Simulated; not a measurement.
# Dielectric response of ZnSe (110) films, part 2 of 7

Wanted: ε of zincblende ZnSe (110) by finite fields on slabs, and the band edges against the vacuum where run.

Plane-wave DFT, PBE, built-in PAW (the session's first sound run).

So far, gap on the k-mesh (eV): step 2 (relaxing the film, 10 atoms, units 5) 1.72.

### 3. The relaxed film, single point, 10 atoms, units 5

The film was relaxed beforehand; a single point on the relaxed positions gives its levels and potential.

File input.yaml:

```yaml
crystal:
  lattice:
    - [4.00929545, 0.0, 0.0]
    - [0.0, 5.67, 0.0]
    - [0.0, 0.0, 26.0185908987]
  atoms:
    - { symbol: Zn, position: [0.5, 0.5525085778, 0.3612764805] }
    - { symbol: Se, position: [0.0, 0.7555559179, 0.3364077814] }
    - { symbol: Zn, position: [0.0, -0.0250938611, 0.4180353228] }
    - { symbol: Se, position: [0.5, 0.2313162857, 0.4221937792] }
    - { symbol: Zn, position: [0.5, 0.4822678881, 0.5] }
    - { symbol: Se, position: [0.0, 0.7391582672, 0.5] }
    - { symbol: Zn, position: [0.0, -0.0250938609, 0.581964677] }
    - { symbol: Se, position: [0.5, 0.2313162864, 0.5778062209] }
    - { symbol: Zn, position: [0.5, 0.5525085789, 0.6387235198] }
    - { symbol: Se, position: [0.0, 0.75555592, 0.6635922185] }
kpoints:
  mp_grid: { grid: [8, 6, 1] }
hamiltonian:
  xc: pbe
scf:
  occupations: { method: fixed }
  convergence: { dr2_threshold: 1.0e-09 }
efield:
  axis: 3
  dipole_correction: true
  ramp_position: 0.97
  ramp_width: 0.06
output:
  eigenvalues: true
  write_potential: true
  write_density: true
  volumetric_format: npy
```

Started as:

```bash
$ dft run input.yaml --threads 16 --pin off --max-ram 32768MiB --backend cpu --events-out ev --progress --plain --runs-dir out
```

Numbers of over 12 decimals in the logs are rounded to 6 here.

The program printed:

```text
[...]
Crystal: 10 atoms, lattice volume = 591.473 Å³
Basis set: ecut = 420 eV, 11629 PW (Γ)
Bands: 84, of which v1, the nominal top of the filled ones, is band 70 counted from 1 (69 counted from 0)
Symmetry: 2 space group operations
k-points: 20 of 48 (time reversal used)
[...]
SCF iter   1: F=—  HF=-43946.777121 eV  |F-HF|=—  |Δ(HF+E_count)|=         —  Δρ=9.46e-4  dr2=3.61e-2  ethr=1.77e-3  p=0.000 e·Å  D=2.27e-10 V/Å  ΔV_dip=-0.00 eV  dr2_dipole=1.26e-7  V_vac-E_F(+/−)=5.39/5.39 eV  ⟨swp⟩=5.5  Hψ=6041  notcnv=0  defer=230
[...]
SCF iter  10: F=-43946.772756 eV  HF=-43946.772756 eV  |F-HF|=5.09e-10  |Δ(HF+E_count)|=  6.77e-10  Δρ=2.68e-7  dr2=5.70e-10  ethr=1.00e-12  p=-0.000 e·Å  D=-3.51e-7 V/Å  ΔV_dip=0.00 eV  dr2_dipole=1.08e-11  V_vac-E_F(+/−)=5.61/5.61 eV  ⟨swp⟩=16.9  Hψ=8591  notcnv=0
SCF 1 converged in 10 iterations: F = -43946.772756 eV  dr2 = 5.70e-10
[...]
SCF converged after 10 iterations
Free energy (F): -43946.772756 eV
[...]
Internal energy: -43946.772756 eV  (E = F + TS)
E sigma→0 (E₀):  -43946.772756 eV
Fermi energy:    -0.855307 eV
Dipole field:    D = 0.000002 V/Å  (p = 0.000007 e·Å, saw-weighted, corrected)
Work function:   Φ+ = 5.6116 eV   Φ− = 5.6117 eV
[...]
--- Band table (eV; the first three rows and the last of 20) ---
  k-point 0: bands = [... 66 lower, -1.3578, -1.2146, -1.0870, -0.8553, 0.8694, 1.8975, 2.2768, 2.5473, ... 10 higher]
  k-point 1: bands = [... 66 lower, -1.3909, -1.2860, -1.1730, -1.0163, 1.3005, 1.8530, 2.2285, 2.5882, ... 10 higher]
  k-point 2: bands = [... 66 lower, -1.5077, -1.4178, -1.4051, -1.3409, 1.8833, 1.9752, 2.1270, 2.4663, ... 10 higher]
  k-point 19: bands = [... 66 lower, -2.2634, -2.0442, -1.6722, -1.5700, 1.7531, 2.3530, 2.7308, 3.5908, ... 10 higher]
```

Run time: 9.4 s. Hardware: 16 threads of Arm Neoverse V2, shared host; peak memory 3.8 GiB.

Numbers from this step:

```yaml
dipole_along_the_normal: 7.25e-6 e·Å
```

Running mean over 2.005 Å of the planar mean; the ramp of the sawtooth is left out. Electron's electrostatic potential energy less the highest filled level against z:

```
z (Å)  electron's electrostatic potential energy less the highest filled level (eV)
    4                                                                          5.61
    5                                                                          5.61
    6                                                                          5.59
    7                                                                          5.12
    8                                                                          2.46
    9                                                                        -0.903
   10                                                                         -2.40
   11                                                                         -1.94
   12                                                                         -1.29
   13                                                                         -1.47
   14                                                                         -1.29
   15                                                                         -1.92
   16                                                                         -2.41
   17                                                                        -0.933
   18                                                                          2.39
   19                                                                          5.10
   20                                                                          5.58
   21                                                                          5.61
   22                                                                          5.61
```

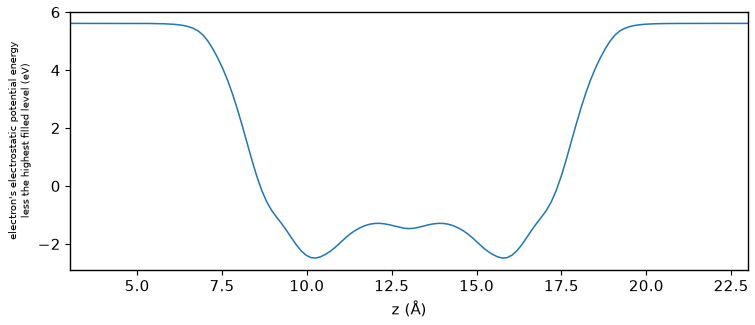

Electron's electrostatic potential energy less the highest filled level, plotted against z.

The gap is 1.72 eV, with the valence edge 5.61 eV and the conduction edge 3.89 eV under the upper vacuum level.

### 4. Single point, 10 atoms, units 5, field 0.05 V/Å

A sawtooth potential applies the field, turning back in the middle of the vacuum. With the dipole correction the typed value is the field outside the slab. The induced dipole is small, so the SCF threshold is tight.

input.yaml, as its differences from that of step 3:

```diff
@@ -22,3 +22,3 @@
   occupations: { method: fixed }
-  convergence: { dr2_threshold: 1.0e-09 }
+  convergence: { dr2_threshold: 1.0e-10 }
 efield:
@@ -28,4 +28,4 @@
   ramp_width: 0.06
+  amplitude: 0.05
 output:
-  eigenvalues: true
   write_potential: true
```

The program printed:

```text
[...]
Crystal: 10 atoms, lattice volume = 591.473 Å³
Basis set: ecut = 420 eV, 11629 PW (Γ)
Bands: 84, of which v1, the nominal top of the filled ones, is band 70 counted from 1 (69 counted from 0)
Symmetry: 2 space group operations
k-points: 20 of 48 (time reversal used)
[...]
SCF iter   1: F=—  HF=-43948.528400 eV  |F-HF|=—  |Δ(HF+E_count)|=         —  Δρ=2.31e-2  dr2=5.74e0  ethr=3.10e-3  p=0.064 e·Å  D=1.95e-2 V/Å  ΔV_dip=-0.51 eV  dr2_dipole=2.59e-4  V_vac-E_F(+/−)=6.46/5.77 eV  ⟨swp⟩=5.2  Hψ=5770  notcnv=0  defer=223
[...]
SCF iter  15: F=-43946.774206 eV  HF=-43946.774206 eV  |F-HF|=1.02e-10  |Δ(HF+E_count)|=  6.55e-11  Δρ=9.29e-8  dr2=3.41e-11  ethr=1.00e-12  p=0.058 e·Å  D=1.78e-2 V/Å  ΔV_dip=-0.46 eV  dr2_dipole=1.35e-13  V_vac-E_F(+/−)=5.96/5.23 eV  ⟨swp⟩=18.2  Hψ=7607  notcnv=0
SCF 1 converged in 15 iterations: F = -43946.774206 eV  dr2 = 3.41e-11
[...]
SCF converged after 15 iterations
[...]
Free energy (F): -43946.774206 eV
[...]
Internal energy: -43946.774206 eV  (E = F + TS)
E sigma→0 (E₀):  -43946.774206 eV
Fermi energy:    -0.854284 eV
Dipole field:    D = 0.017752 V/Å  (p = 0.058027 e·Å, saw-weighted, corrected)
Work function:   not extracted (applied field tilts the vacuum); planar V_es + V_field profile in the machine report
[...]
--- Band table (eV; the first three rows and the last of 20) ---
  k-point 0: bands = [... 66 lower, -1.3583, -1.2139, -1.0878, -0.8543, 0.8688, 1.8972, 2.2762, 2.5470, ... 10 higher]
  k-point 1: bands = [... 66 lower, -1.3914, -1.2852, -1.1742, -1.0148, 1.2995, 1.8528, 2.2283, 2.5876, ... 10 higher]
  k-point 2: bands = [... 66 lower, -1.5080, -1.4295, -1.3925, -1.3400, 1.8807, 1.9748, 2.1284, 2.4667, ... 10 higher]
  k-point 19: bands = [... 66 lower, -2.2633, -2.0446, -1.6725, -1.5686, 1.7524, 2.3527, 2.7310, 3.5846, ... 10 higher]
```

It took 11 s on 16 threads; peak memory 3.8 GiB.

Numbers from this step:

```
gap on the k-mesh       : 1.723 eV
dipole along the normal : 0.05803 e·Å
```

The dipole is 0.0580 e·Å, and the gap on the mesh 1.723 eV.

### 5. Single point, 10 atoms, units 5, field -0.05 V/Å

input.yaml, as its differences from that of step 4:

```diff
@@ -28,3 +28,3 @@
   ramp_width: 0.06
-  amplitude: 0.05
+  amplitude: -0.05
 output:
```

The program printed:

```text
[...]
Crystal: 10 atoms, lattice volume = 591.473 Å³
Basis set: ecut = 420 eV, 11629 PW (Γ)
Bands: 84, of which v1, the nominal top of the filled ones, is band 70 counted from 1 (69 counted from 0)
Symmetry: 2 space group operations
k-points: 20 of 48 (time reversal used)
[...]
k-point 0: bands = [... 66 lower, -1.3583, -1.2139, -1.0878, -0.8543, 0.8688, 1.8972, 2.2762, 2.5470, ... 10 higher]
  k-point 1: bands = [... 66 lower, -1.3914, -1.2852, -1.1742, -1.0148, 1.2995, 1.8528, 2.2283, 2.5876, ... 10 higher]
  k-point 2: bands = [... 66 lower, -1.5080, -1.4295, -1.3925, -1.3400, 1.8807, 1.9748, 2.1284, 2.4667, ... 10 higher]
  k-point 19: bands = [... 66 lower, -2.2633, -2.0446, -1.6725, -1.5686, 1.7524, 2.3527, 2.7310, 3.5846, ... 10 higher]
[key lines of the parts left out:]
SCF converged after 15 iterations
Free energy (F): -43946.774206 eV
Fermi energy:    -0.854284 eV
Dipole field:    D = -0.017752 V/Å  (p = -0.058027 e·Å, saw-weighted, corrected)
```

Run time: 11 s. Hardware: 16 threads; peak memory 3.8 GiB; 2.9 min of CPU time.

The dipole is -0.0580 e·Å, and the gap on the mesh 1.723 eV.

### 6. Response with the atoms held, 10 atoms, units 5

This step: plane-wave DFT, PBE, built-in PAW; response to a field along the normal, atoms held.

The two fields give this film's response with the atoms held: the electronic part.

This step gave:

```
equivalent conductor thickness p/(ε₀AE) : 9.238 Å
distance between the outer atoms        : 8.513 Å
thickness                               : 10.02 Å
inner field over outer field            : 0.1358
local ε in the middle                   : 7.364
```

Local field over the applied field, running mean. From the potentials at -0.05 and 0.05 V/Å; running mean over 2.005 Å, taken twice. Local field over applied field against z:

```
z (Å)  local field over applied field
    4                           0.999
    5                           0.992
    6                           0.945
    7                           0.773
    8                           0.478
    9                           0.226
   10                           0.134
   11                           0.136
   12                           0.138
   13                           0.135
   14                           0.138
   15                           0.136
   16                           0.134
   17                           0.223
   18                           0.472
   19                           0.769
   20                           0.943
   21                           0.992
```

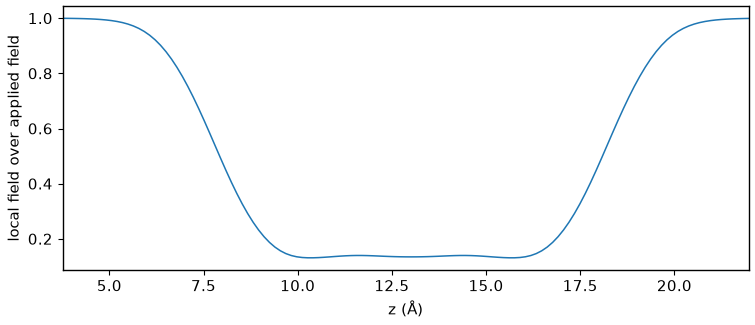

Local field over applied field against z.

The induced electron density oscillates, so the rows of the table below give means over windows of 2.17 Å about each position, cut where the curve ends. Its maxima inside the range that stand out by 2 % of the span (Å: e/Å³ per V/Å): 7.8: 0.00299, 9.3: 9.1e-4, 11.6: 5.1e-4, 13.6: 3.6e-4, 15.8: 6.0e-4, 17.1: -7.6e-4. Its minima: 9.0: 7.6e-4, 10.3: -6.0e-4, 12.4: -3.6e-4, 14.5: -5.1e-4, 16.8: -9.1e-4, 18.2: -0.00299.

Electrons, planar mean, per unit field. Table of induced electron density by z; means over each step:

```
z (Å)  induced electron density (e/Å³ per V/Å)
 4.84                                   3.8e-5
 7.01                                  0.00153
 9.18                                   6.7e-4
11.35                                  -2.3e-5
13.52                                  -8.7e-5
15.69                                   8.8e-5
17.86                                 -0.00183
20.03                                  -3.9e-4
```

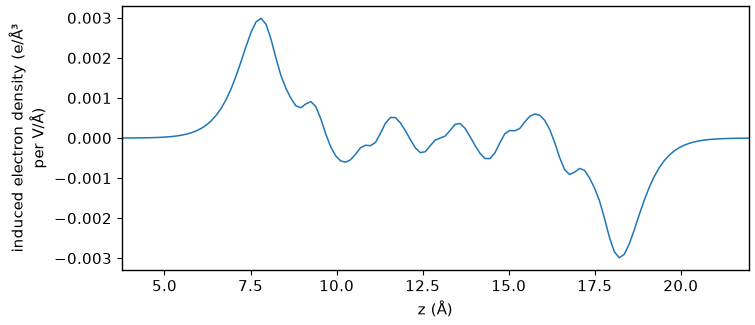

Induced electron density, plotted against z.

By hand: between -0.05 and 0.05 V/Å the dipole changes by 0.1161 e·Å, a slope of 1.161 e·Å²/V. A perfect conductor of thickness t has p = ε₀AEt, so t = 180.95 × 1.161 / 22.733 = 9.24 Å (e/ε₀ = 180.95 V·Å, A in Å²).

The induced dipole is that of a conductor 9.24 Å thick.

### 7. Field on, atoms free, 10 atoms, field 0.05 V/Å

This step: plane-wave DFT, PBE, built-in PAW.

Now the atoms may follow the field. A weak field makes forces of meV/Å to tens of meV/Å, so the force tolerance is set well below the usual one.

input.yaml, as its differences from that of step 5:

```diff
@@ -28,3 +28,6 @@
   ramp_width: 0.06
-  amplitude: -0.05
+  amplitude: 0.05
+relax:
+  f_tol: 0.0006
+  max_steps: 70
 output:
```

The program printed:

```text
[...]
Crystal: 10 atoms, lattice volume = 591.473 Å³
Basis set: ecut = 420 eV, 11629 PW (Γ), exchange–correlation on 54×80×360 points (8 copies of the dense FFT grid, shifted against one another)
Bands: 84, of which v1, the nominal top of the filled ones, is band 70 counted from 1 (69 counted from 0)
Symmetry: 2 space group operations
k-points: 20 of 48 (time reversal used)
[...]
SCF iter   1: F=—  HF=-43948.527862 eV  |F-HF|=—  |Δ(HF+E_count)|=         —  Δρ=2.31e-2  dr2=5.74e0  ethr=3.10e-3  p=0.064 e·Å  D=1.95e-2 V/Å  ΔV_dip=-0.51 eV  dr2_dipole=2.60e-4  V_vac-E_F(+/−)=6.46/5.77 eV  ⟨swp⟩=5.3  Hψ=5620  notcnv=0  defer=219
[...]
SCF iter  15: F=-43946.774047 eV  HF=-43946.774047 eV  |F-HF|=1.31e-10  |Δ(HF+E_count)|=  9.46e-11  Δρ=9.22e-8  dr2=3.38e-11  ethr=1.00e-12  p=0.058 e·Å  D=1.78e-2 V/Å  ΔV_dip=-0.46 eV  dr2_dipole=1.33e-13  V_vac-E_F(+/−)=5.96/5.23 eV  ⟨swp⟩=7.0  Hψ=8380  notcnv=0
SCF 1 converged in 15 iterations: F = -43946.774047 eV  dr2 = 3.38e-11
[...]
relax step   1: F+E_penalty+E_count = -43946.77404675 eV  Δ(F+E_penalty+E_count) = +0.000e0 eV  max|allowed force component| = 1.653e-2 eV/Å  Δτ_max = 0.0000 Å  (15 SCF iters, accepted)
[...]
SCF iter   8: F=-43946.774104 eV  HF=-43946.774104 eV  |F-HF|=1.38e-10  |Δ(HF+E_count)|=  1.96e-10  Δρ=4.88e-8  dr2=1.22e-11  ethr=1.00e-12  p=0.060 e·Å  D=1.83e-2 V/Å  ΔV_dip=-0.48 eV  dr2_dipole=4.08e-14  V_vac-E_F(+/−)=5.95/5.24 eV  ⟨swp⟩=6.0  Hψ=8253  notcnv=0
SCF 2 converged in 8 iterations: F = -43946.774104 eV  dr2 = 1.22e-11
relax step   2: F+E_penalty+E_count = -43946.77410432 eV  Δ(F+E_penalty+E_count) = -5.757e-5 eV  max|allowed force component| = 4.690e-3 eV/Å  Δτ_max = 0.0012 Å  (8 SCF iters, accepted)
SCF iter   1: F=—  HF=-43946.774091 eV  |F-HF|=—  |Δ(HF+E_count)|=         —  Δρ=2.20e-5  dr2=7.72e-6  ethr=1.45e-7  p=0.060 e·Å  D=1.83e-2 V/Å  ΔV_dip=-0.48 eV  dr2_dipole=3.29e-6  V_vac-E_F(+/−)=5.95/5.24 eV  ⟨swp⟩=3.0  Hψ=3080  notcnv=0  defer=240
[...]
SCF iter   7: F=-43946.774110 eV  HF=-43946.774110 eV  |F-HF|=5.09e-11  |Δ(HF+E_count)|=  3.06e-10  Δρ=8.78e-8  dr2=3.50e-11  ethr=1.00e-12  p=0.061 e·Å  D=1.85e-2 V/Å  ΔV_dip=-0.48 eV  dr2_dipole=2.18e-12  V_vac-E_F(+/−)=5.95/5.24 eV  ⟨swp⟩=6.2  Hψ=8284  notcnv=0
SCF 3 converged in 7 iterations: F = -43946.774110 eV  dr2 = 3.50e-11
[...]
relax step   3: F+E_penalty+E_count = -43946.77410958 eV  Δ(F+E_penalty+E_count) = -5.262e-6 eV  max|allowed force component| = 6.695e-4 eV/Å  Δτ_max = 0.0008 Å  (7 SCF iters, accepted)
SCF iter   1: F=—  HF=-43946.774110 eV  |F-HF|=—  |Δ(HF+E_count)|=         —  Δρ=5.10e-6  dr2=1.55e-7  ethr=2.94e-9  p=0.061 e·Å  D=1.85e-2 V/Å  ΔV_dip=-0.48 eV  dr2_dipole=7.24e-12  V_vac-E_F(+/−)=5.95/5.24 eV  ⟨swp⟩=2.2  Hψ=2962  notcnv=0  defer=141
[...]
SCF iter   5: F=-43946.774110 eV  HF=-43946.774110 eV  |F-HF|=1.60e-10  |Δ(HF+E_count)|=  1.46e-10  Δρ=9.82e-8  dr2=3.92e-11  ethr=1.00e-12  p=0.061 e·Å  D=1.85e-2 V/Å  ΔV_dip=-0.48 eV  dr2_dipole=3.75e-13  V_vac-E_F(+/−)=5.95/5.24 eV  ⟨swp⟩=7.0  Hψ=8798  notcnv=0
SCF 4 converged in 5 iterations: F = -43946.774110 eV  dr2 = 3.92e-11
relax step   4: F+E_penalty+E_count = -43946.77410966 eV  Δ(F+E_penalty+E_count) = -8.345e-8 eV  max|allowed force component| = 2.454e-4 eV/Å  Δτ_max = 0.0002 Å  (5 SCF iters, accepted)
NSCF: frozen V_eff on 20 k-points
[...]
SCF converged after 5 iterations
[...]
Free energy (F): -43946.774110 eV
[...]
Internal energy: -43946.774110 eV  (E = F + TS)
E sigma→0 (E₀):  -43946.774110 eV
Fermi energy:    -0.854779 eV
Dipole field:    D = 0.018523 V/Å  (p = 0.060546 e·Å, saw-weighted, corrected)
Work function:   not extracted (applied field tilts the vacuum); planar V_es + V_field profile in the machine report
[...]
--- Forces (eV/Å), atoms counted from 1 ---
  atom   1  Zn     0.00000000     0.00005771    -0.00004585
  atom   2  Se     0.00000000     0.00002588    -0.00004104
  atom   3  Zn    -0.00000000     0.00001865    -0.00002999
  atom   4  Se    -0.00000000    -0.00015429     0.00001392
  atom   5  Zn     0.00000000     0.00004175    -0.00006442
  atom   6  Se    -0.00000000    -0.00002701     0.00024552
  atom   7  Zn    -0.00000000     0.00001564     0.00002598
  atom   8  Se    -0.00000000     0.00011534     0.00000611
  atom   9  Zn     0.00000000    -0.00006657    -0.00006695
  atom  10  Se     0.00000000    -0.00002716    -0.00004164
  max |Σ_I F_I| component: 1.64e-6 eV/Å
--- Band table (eV; the first three rows and the last of 20) ---
  k-point 0: bands = [... 66 lower, -1.3581, -1.2142, -1.0874, -0.8548, 0.8691, 1.8973, 2.2765, 2.5471, ... 10 higher]
  k-point 1: bands = [... 66 lower, -1.3913, -1.2855, -1.1735, -1.0156, 1.2999, 1.8528, 2.2283, 2.5880, ... 10 higher]
  k-point 2: bands = [... 66 lower, -1.5079, -1.4242, -1.3983, -1.3404, 1.8820, 1.9751, 2.1275, 2.4664, ... 10 higher]
  k-point 19: bands = [... 66 lower, -2.2632, -2.0445, -1.6725, -1.5693, 1.7528, 2.3526, 2.7308, 3.5867, ... 10 higher]
--- Relaxed structure (4 steps of the walk, 4 accepted, 0 SCFs on fresh bases) ---
  F+E_penalty+E_count = -43946.77410966 eV   max|allowed force component| = 2.454e-4 eV/Å
  atoms:
    - { symbol: Zn, position: [0.500000, 0.552493, 0.361314] }
    - { symbol: Se, position: [0, 0.755478, 0.336364] }
    - { symbol: Zn, position: [0, -0.025111, 0.418060] }
    - { symbol: Se, position: [0.500000, 0.231292, 0.422165] }
    - { symbol: Zn, position: [0.500000, 0.482274, 0.500036] }
    - { symbol: Se, position: [0, 0.739157, 0.499946] }
    - { symbol: Zn, position: [0, -0.025082, 0.582005] }
    - { symbol: Se, position: [0.500000, 0.231357, 0.577780] }
    - { symbol: Zn, position: [0.500000, 0.552521, 0.638772] }
    - { symbol: Se, position: [0, 0.755623, 0.663560] }
```

Run time: 24 s. Hardware: 16 threads; peak memory 3.9 GiB; 6.1 min of CPU time.

No atom moved by 0.005 Å in the relaxation.

Numbers from this step:

* gap on the k-mesh: 1.724 eV
* dipole along the normal: 0.06055 e·Å

The relaxation took 4 steps and lowered the energy by 6.3e-5 eV; the largest force on the free atoms ends at 2.4e-4 eV/Å.

The dipole is 0.0605 e·Å, and the gap on the mesh 1.724 eV.

### 8. Field on, atoms free, 10 atoms, field -0.05 V/Å

The opposite sign, again from the field-free geometry; the difference of the two cancels what relaxes without a field.

input.yaml, as its differences from that of step 7:

```diff
@@ -28,3 +28,3 @@
   ramp_width: 0.06
-  amplitude: 0.05
+  amplitude: -0.05
 relax:
```

The program printed:

```text
[...]
Crystal: 10 atoms, lattice volume = 591.473 Å³
Basis set: ecut = 420 eV, 11629 PW (Γ), exchange–correlation on 54×80×360 points (8 copies of the dense FFT grid, shifted against one another)
Bands: 84, of which v1, the nominal top of the filled ones, is band 70 counted from 1 (69 counted from 0)
Symmetry: 2 space group operations
k-points: 20 of 48 (time reversal used)
[...]
- { symbol: Zn, position: [0, -0.025082, 0.417995] }
    - { symbol: Se, position: [0.500000, 0.231357, 0.422220] }
    - { symbol: Zn, position: [0.500000, 0.482274, 0.499964] }
    - { symbol: Se, position: [0, 0.739157, 0.500054] }
    - { symbol: Zn, position: [0, -0.025111, 0.581940] }
    - { symbol: Se, position: [0.500000, 0.231292, 0.577835] }
    - { symbol: Zn, position: [0.500000, 0.552493, 0.638686] }
    - { symbol: Se, position: [0, 0.755478, 0.663636] }
[key lines of the parts left out:]
SCF converged after 5 iterations
Free energy (F): -43946.774110 eV
Fermi energy:    -0.854779 eV
Dipole field:    D = -0.018523 V/Å  (p = -0.060546 e·Å, saw-weighted, corrected)
```

It took 24 s on 16 threads; peak memory 3.9 GiB; 6.1 min of CPU time.

No atom moved by 0.005 Å in the relaxation.

The relaxation took 4 steps and lowered the energy by 6.3e-5 eV; the largest force on the free atoms ends at 2.4e-4 eV/Å.

The dipole is -0.0605 e·Å, and the gap on the mesh 1.724 eV.

(Continued in part 3 of 7.)

[Logs are printed without paths, hosts, clocks, repeated set-up lines and the standing remarks that a program may print on its own settings, such as how far it seeks lower states.]

[Hosts, paths, dates, database ids (printed as entryN), source tags and the programs' standing remarks are cut or masked in the printed files.]

[Maps of the electrostatic potential energy from the program leave out the sawtooth potential of an applied field or a dipole correction, so their vacuum need not be flat; planar profiles and work functions include it.]
